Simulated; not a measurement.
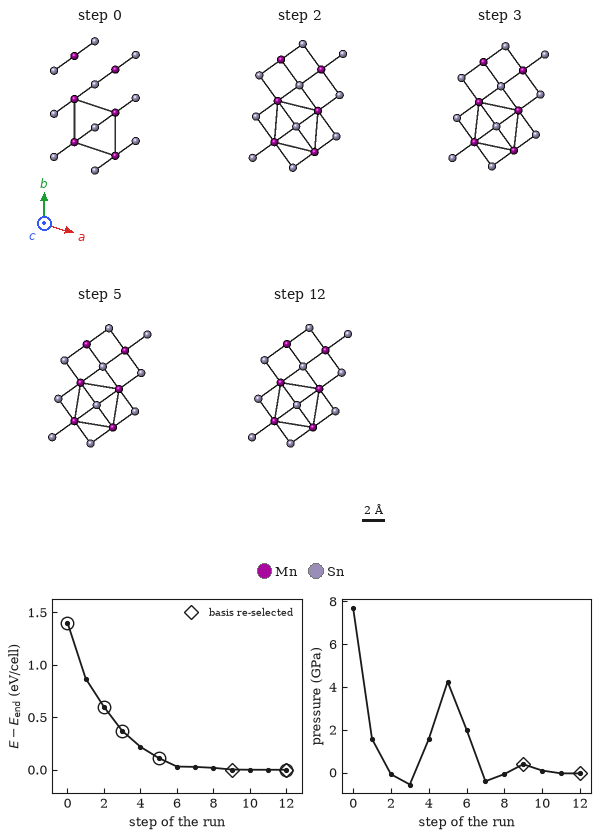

Frames of a relaxation of a crystal of Mn2Sn (a generated structure, set up in Cmmm) (coarse preliminary run), marked on the history of the run. The picture is a ball-and-stick view of the cell of the calculation, repeated 1 × 2 × 1 with one cell outlined, seen along the c axis.

These are results of an electronic-structure code, DFT PBE, scalar-relativistic, plane waves, PAW, not measurements.

The input:
```yaml
crystal:
  lattice:
    - [2.34573964, -3.25383793, 0.0]
    - [2.34573964, 3.25383793, 0.0]
    - [0.0, 0.0, 4.30082685]
  atoms:
    - { symbol: Mn, position: [0.0, 0.0, 0.0], spin: 4.0 }
    - { symbol: Mn, position: [0.0, 0.0, 0.5], spin: 4.0 }
    - { symbol: Sn, position: [0.5, 0.5, 0.0] }
basis:
  ecutwfc: 420
kpoints:
  mp_grid: { grid: [4, 4, 4] }
hamiltonian:
  xc: pbe
scf:
  occupations: { method: gaussian, width: 0.1 }
  lower_state_search: "off"
output:
  forces: true
  stress: true
  eigenvalues: true
  populations: true
magnetization:
  spin_polarized: true
relax:
  adjacent_minimum: "off"
  f_tol: 0.04
  max_steps: 70
  cell: { stress_tol: 0.4 }
```

Run as
```bash
dft run input.yaml --threads 4 --pin off --max-ram 8192MiB --backend cpu --events-out ev --progress --plain --runs-dir out
```

Q: What happens along the run?

A: The energy falls by 1.403 eV per cell of the calculation in 10 accepted moves (12 points after the start). All forces vanish by symmetry, so only the cell relaxes. The pressure goes from 7.70 to −0.04 GPa. At 2 points the geometry stayed and the basis and grid were re-selected for the new cell (energy shift of 16.5 meV per cell of the calculation at most each time). The atoms keep their places relative to the cell (all moves are under 0.005 Å). The drawn cell changes as follows: a = b 4.011 → 3.638 Å (−9.3 %), c 4.301 → 5.017 Å (+16.6 %), γ 108.4° → 90.0°; the volume changes by +1.1 %. Among the contacts that change: Mn1–Sn3 3.254 → 2.573 Å, Mn1–Mn2 2.150 → 2.508 Å, Mn1–Sn3 (another image) 2.346 → 2.573 Å. New near contacts form: Mn1–Sn3 (3.25 → 2.57 Å). The space group (tolerance 0.01 Å) goes from Cmmm (No. 65) to P4/mmm (No. 123). The run may lie on a higher electronic state than the lowest, so the end point isn't shown to be the ground-state structure. Energy changes below include the shifts from bases selected anew. From step 0 to 2: volume −1.1 %, energy −0.803 eV per cell of the calculation. From step 2 to 3: volume −3.2 %, energy −0.229 eV per cell of the calculation. From step 3 to 5: volume −2.1 %, energy −0.259 eV per cell of the calculation. From step 5 to 12: volume +7.9 %, energy −0.113 eV per cell of the calculation.

| step | E − E(0), meV/atom | pressure, GPa | volume, Å³/atom | note |
| --- | --- | --- | --- | --- |
| 0 | 0.00 | 7.70 | 21.884 |  |
| 1 | -177.92 | 1.57 | 22.116 |  |
| 2 | -267.65 | -0.08 | 21.645 |  |
| 3 | -343.90 | -0.56 | 20.956 |  |
| 4 | -394.60 | 1.56 | 20.197 |  |
| 5 | -430.17 | 4.25 | 20.506 |  |
| 6 | -457.39 | 2.01 | 21.235 |  |
| 7 | -458.48 | -0.41 | 22.063 |  |
| 8 | -461.43 | -0.07 | 21.903 |  |
| 9 | -466.91 | 0.39 | 21.903 | same geometry, new basis |
| 10 | -467.50 | 0.10 | 22.049 |  |
| 11 | -467.63 | -0.04 | 22.136 |  |
| 12 | -467.69 | -0.04 | 22.136 | same geometry, new basis |

Limits of the set-up: the k-point mesh may be coarse for a cell with partly filled bands.

Cost: the PBE cell relaxation behind this (3 atoms in its input) needed 59 s (wall time) on 4 threads of Intel Xeon Platinum 8175M (Skylake/Cascade Lake), with a peak memory of 0.59 GiB. The host was shared with other jobs. The program was a development build.
